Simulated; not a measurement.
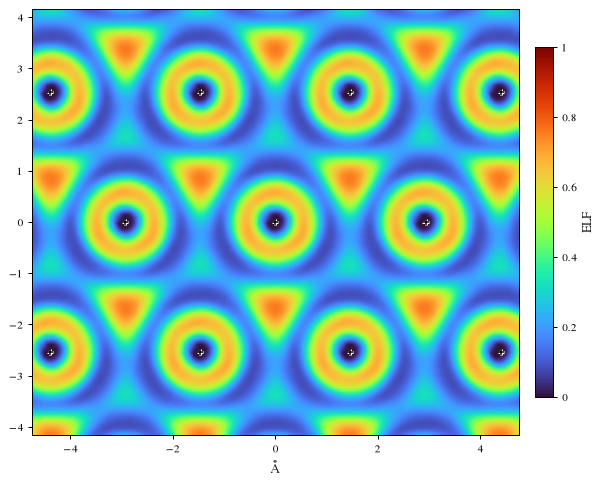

The ELF on a plane through atoms (crosses mark nuclei in the plane).

All numbers below come from an electronic-structure code, DFT, r2SCAN, plane waves (500 eV) with PAW, scalar-relativistic.

Candidates:
A. C, a = 2.54 Å, b = 2.54 Å, c = 4.22 Å, α = 90.00°, β = 90.00°, γ = 120.00°. Space group P6₃/mmc; set up as C, lonsdaleite; changed on purpose from its base cell (volume × 1.04); computed pressure about −16 GPa in this cell.
B. Ni, a = 2.35 Å, b = 2.35 Å, c = 3.90 Å, α = 90.00°, β = 90.00°, γ = 120.00°. Space group P6₃/mmc; set up as Ni, hcp; a generated structure, not necessarily the stable one; changed on purpose from its base cell (volume × 0.88); computed pressure about 37 GPa in this cell; spin-polarised.
C. Ti, a = 2.94 Å, b = 2.94 Å, c = 4.64 Å, α = 90.00°, β = 90.00°, γ = 120.00°. Space group P6₃/mmc; set up as Ti, beta-Sn type; a generated structure, not necessarily the stable one; a base cell at its own volume; computed without spin polarisation.

> Which system is this?

Candidate C: Ti on the (001) plane of the conventional cell, which holds Ti. Ti–Ti (2.94 Å): the ELF is about 0.25 at the midpoint: no localised pair shows between them.

Cost: 3 timed runs behind this (r2SCAN equation of state; inputs of 2 to 4 atoms) needed 6.1 to 57 s of wall time each, on one thread of Intel Xeon Platinum 8259CL (Skylake/Cascade Lake). Launch command: `dft run input.yaml --threads 1 --pin off --max-ram 3584MiB --backend cpu --events-out ev --progress --plain --runs-dir out`. The hosts were shared, and the program was a development build.
